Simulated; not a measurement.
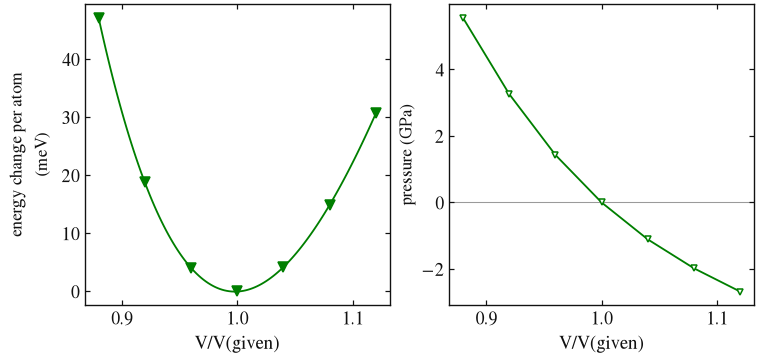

The picture above shows the energy change per atom and pressure against V/V(given) for Ga, space group Fd-3m (No. 227).

Cell as given: a = 4.205 Å, b = 4.205 Å, c = 4.205 Å, α = 60.00°, β = 60.00°, γ = 60.00°; 2 atoms.

Calculation: plane-wave DFT, scalar-relativistic PAW made under PBE with cores redone for the functional, no dispersion; the given relaxed cell is scaled uniformly, energy at zero smearing counts from the unscaled cell, pressure at the given Fermi-Dirac smearing is positive in compression. Level: revPBE, no spin polarisation.

wave cutoff 420 eV; smearing width 0.1 eV; k mesh 10×10×10.

V(given) is 26.28 Å³/atom.

Give the fitted equation-of-state parameters.

A third-order Birch–Murnaghan fit gives V0 = 26.23 Å³/atom, B0 = 31.8 GPa and B′ = 5.2.

Read off the course of the pressure.

It falls from 5.55 GPa at V/V(given) 0.88 to −2.68 GPa at 1.12, and changes sign near 1.00.

Time and hardware: 7 timed runs behind this (revPBE equation of state; inputs of 2 atoms) needed 1.1 to 3.3 s of wall time each (median 2.5 s), on 2 threads of Intel Xeon Platinum 8259CL (Skylake/Cascade Lake). The hosts were shared, so the times are rough. The program was a development build.
